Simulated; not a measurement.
System: Na, space group P6_3/mmc (No. 194).

Structure:
```
CELL_PARAMETERS angstrom
3.74857 0.00000 0.00000
-1.87428 3.24635 0.00000
0.00000 0.00000 6.09153
ATOMIC_POSITIONS crystal
Na 0.33333 0.66667 0.25000
Na 0.66667 0.33333 0.75000
```

One of the inputs:
```
crystal:
  lattice:
    - [3.7485676159, 0.0, 0.0]
    - [-1.8742838079, 3.2463547832, 0.0]
    - [0.0, 0.0, 6.0915321645]
  atoms:
    - { symbol: Na, position: [0.3333333333, 0.6666666667, 0.25] }
    - { symbol: Na, position: [0.6666666667, 0.3333333333, 0.75] }
kpoints:
  mp_grid: { grid: [12, 12, 7] }
  band_path:
    path:
      - [0.0, 0.0, 0.0]
      - [0.5, 0.0, 0.0]
      - [0.3333333333, 0.3333333333, 0.0]
      - [0.0, 0.0, 0.0]
      - [0.0, 0.0, 0.5]
      - [0.5, 0.0, 0.5]
      - [0.3333333333, 0.3333333333, 0.5]
      - [0.0, 0.0, 0.5]
      - [0.5, 0.0, 0.5]
    npoints: 14
scf:
  occupations: { method: fermi_dirac, width: 0.08 }
hamiltonian:
  xc: pbe
  pseudopotentials: { kind: all_electron, lapw: { basis_error: 0.00025 } }
output:
  forces: true
  stress: true
  eigenvalues: true
  populations: true
  dos: { projected: true, de: 0.2, e_range: [-14, 8] }
```

Launched with:
```bash
dft run input.yaml --threads 1 --pin off --max-ram 2048MiB --backend cpu --events-out ev --progress --plain --runs-dir out
```

Method: periodic Kohn-Sham DFT of a crystal at fixed atoms, scaled to the stated factor times the given cell; pressure positive in compression, energy less spherical unpolarised free atoms. Level: PBE.

```csv
setting,value
method,all-electron LAPW
relativity,scalar
k mesh,12×12×7
occupations,Fermi–Dirac
smearing width,0.08 eV
basis error target,0.25 (meV/atom)
nucleus,Gaussian
```

V(given) is 37.06 Å³/atom.

Predict the energy less free atoms and pressure against V/V(given). The V/V(given) takes the values 0.96, 0.98, 1.00, 1.02, 1.04.

A third-order Birch–Murnaghan fit gives V0 = 37.16 Å³/atom, B0 = 7.66 GPa. The energy less free atoms is −1.3068 eV/atom at V/V(given) 0.96 and −1.3073 eV/atom at 1.04; the lowest computed point is at V/V(given) 1.00 (−1.3085 eV/atom), and no other minimum shows. The pressure falls from 0.358 GPa at V/V(given) 0.96 to −0.265 GPa at 1.04, and changes sign near 1.00.

```csv
V/V(given),energy less free atoms (eV/atom),pressure (GPa)
0.96,-1.3068,0.358
0.98,-1.3080,0.180
1.00,-1.3085,0.017
1.02,-1.3082,-0.131
1.04,-1.3073,-0.265
```

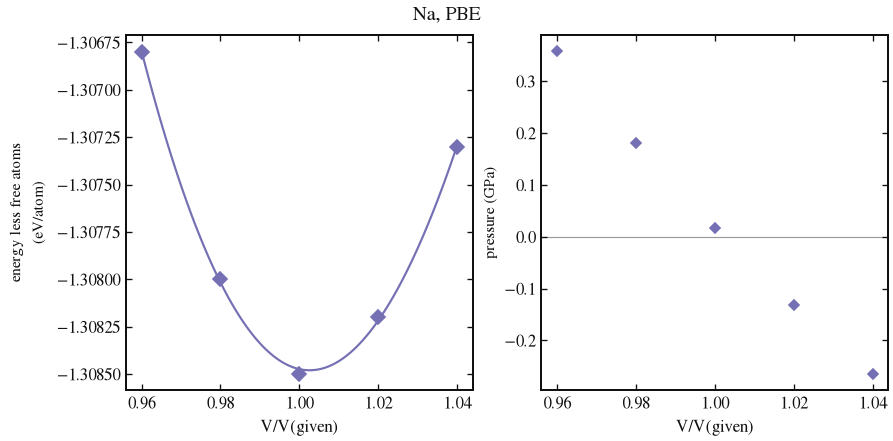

Limits of the calculation: shape and atomic fractions are frozen while scaling, which makes layered, chain and framework solids too stiff.

Timing: 5 timed runs behind this (inputs of 2 atoms) needed 5 to 7.9 s of wall time each (median 5.2 s), on one thread of Arm Neoverse V1. The hosts were shared, so the times are rough. The program was a development build.
